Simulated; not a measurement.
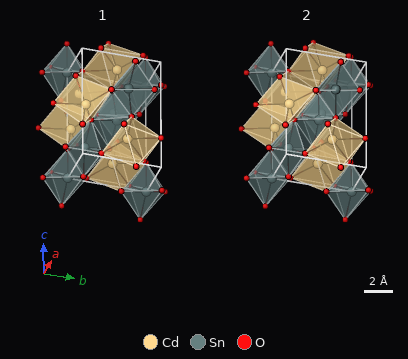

Two geometries of crystalline Cd₄Sn₄O₁₁ (a generated structure, set up in P1) (coarse preliminary run), drawn at one scale. One is the start of a relaxation, the other its converged end. Style: polyhedral. Shown: the cell of the calculation (origin shifted), from a free direction.

Level of theory: DFT PBE, scalar-relativistic, plane waves, PAW. Settings: plane-wave cutoff 420 eV; k-point mesh 3 × 2 × 2; occupations gaussian; smearing width 0.1 eV; mesh shifted by (0, 0.5, 0.5); no spin polarisation; cell and atoms relaxed; force threshold 0.04 eV/Å; at most 50 steps.

Q: Which one is relaxed?

A: Structure 1 is the relaxed one. Case: 1 of 12 O atoms taken out at random. A Sn atom moves most relative to the cell: 0.23 Å roughly along [−1 3 0]. Largest moves by element: Sn 0.23 Å, Cd 0.19 Å, O 0.19 Å. The volume changes by −0.4 %, with a 5.546 → 5.644 Å (+1.8 %), b 6.005 → 5.907 Å (−1.6 %), c 8.174 → 8.147 Å (−0.3 %), α 96.2° → 97.1°, β 90.0° → 89.5°, γ 90.0° → 89.8°. Some distances before and after: O–Sn 2.044 → 2.232 Å, O–Sn 2.111 → 2.245 Å, Cd–O 2.505 → 2.385 Å, Cd–O 2.294 → 2.392 Å. Among the angles between lasting bonds that change: Cd–O–Sn 139.2° → 126.0°, O–Sn–O 165.5° → 153.0°, O–Sn–O 164.5° → 152.5°. The space group stays P1 (No. 1). After 6 accepted moves (7 points after the start) the energy has fallen by 22.5 meV per atom. The largest force component goes from 1.1 to 0.026 eV/Å. Pressure: 1.28 GPa at the start and 0.00 GPa at the end. The SCF was repeated once at an unchanged geometry on a basis and grid sized afresh for the cell, which shifted the energy by less than 0.05 meV per atom at most.

Time and hardware: the PBE cell relaxation behind this (19 atoms in its input) took 64 s of wall time on 4 threads of Intel Xeon Platinum 8375C (Ice Lake), with a peak memory of 1 GiB. Command: `dft run input.yaml --threads 4 --pin off --max-ram 9216MiB --backend cpu --events-out ev --progress --plain --runs-dir out`. The host was shared with other jobs. The program was a development build.
